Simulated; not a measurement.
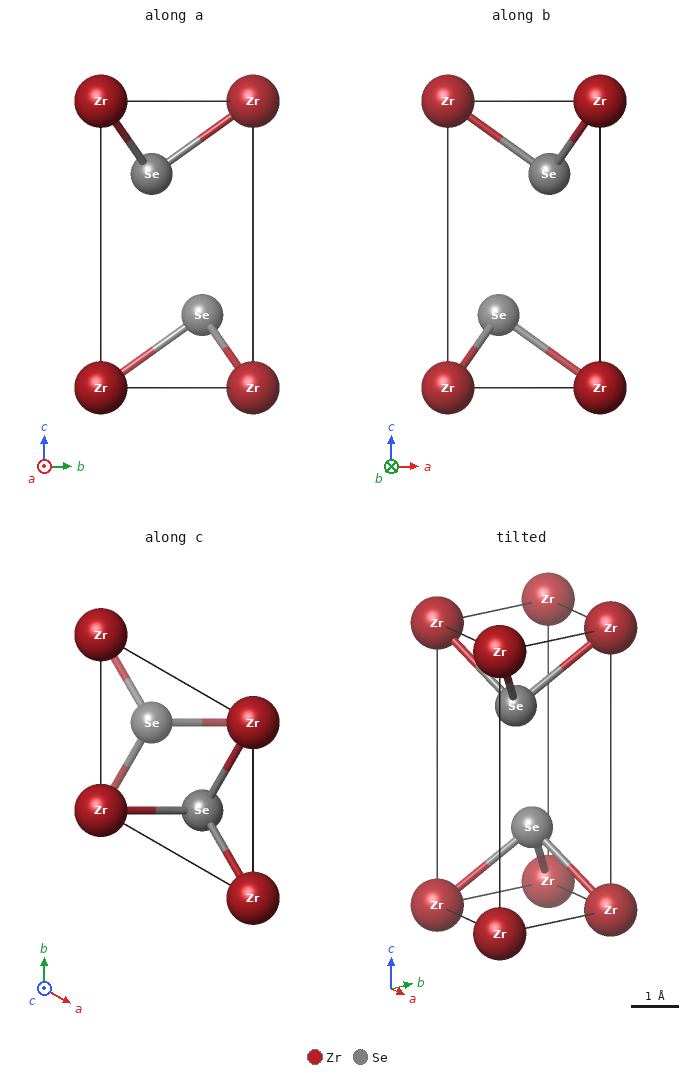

We look at a ball-and-stick model of the crystal along the a axis, along the b axis, along the c axis and slightly off an axis. One conventional unit cell is framed, with atoms on its boundary repeated.

Lattice parameters: a = 3.7881 Å, b = 3.7881 Å, c = 6.1801 Å, α = 90.000°, β = 90.000°, γ = 120.000°.

**Set out the cell and atoms as a CIF in P1 with every atom of the cell, with free fractional coordinates to two decimals.**

```cif
data_structure
_symmetry_space_group_name_H-M 'P 1'
_symmetry_Int_Tables_number 1
_cell_length_a 3.7881
_cell_length_b 3.7881
_cell_length_c 6.1801
_cell_angle_alpha 90.000
_cell_angle_beta 90.000
_cell_angle_gamma 120.000
_cell_volume 76.80
loop_
_atom_site_label
_atom_site_type_symbol
_atom_site_fract_x
_atom_site_fract_y
_atom_site_fract_z
_atom_site_occupancy
Zr1 Zr 0.00 0.00 0.00 1
Se1 Se 0.3333 0.6667 0.25 1
Se2 Se 0.6667 0.3333 0.75 1
```

It goes back to a structure type filled with these elements by a generator (whether the compound takes this form wasn't checked). Earlier steps of the study may have refined or changed the cell and positions. It was run through an electronic-structure code as a DFT input.

Timing: the PBE single point behind this (3 atoms in its input) took 0.72 s (wall time) on 4 threads of Arm Neoverse V2. Command: `dft run input.yaml --threads 4 --pin off --max-ram 3686MiB --backend cpu --events-out ev --progress --plain --runs-dir out`. The host was shared, so the time is rough. The program was a development build.
